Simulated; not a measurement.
System: BaTiO₃.

Calculation: relaxed lattice of one prototype by several density functionals, zero stress, symmetry kept, spin-unpolarised plane waves.

prototype cubic perovskite A host; atoms in cell 5; periodic directions 3.

What does the calculation give for the volume per atom by functional? The cases: PBEsol; PBE; r2SCAN.

PBEsol gives 12.513 Å³, r2SCAN 12.743 Å³ and PBE 12.986 Å³.

| functional | volume per atom (Å³) | lattice constant a (Å) |
| --- | --- | --- |
| PBEsol | 12.513 | 3.970 |
| PBE | 12.986 | 4.019 |
| r2SCAN | 12.743 | 3.994 |

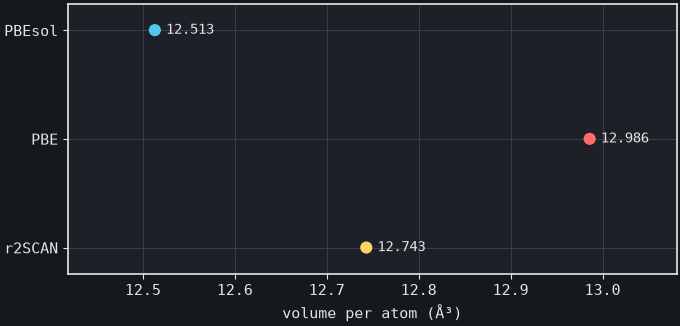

Time and hardware: 3 timed runs behind this (inputs of 5 atoms) took 5.8 to 7.2 s of wall time each, on 2 threads of AMD EPYC 7R13 (Zen 3). The machines were shared, so the times are rough. The program was a development build.
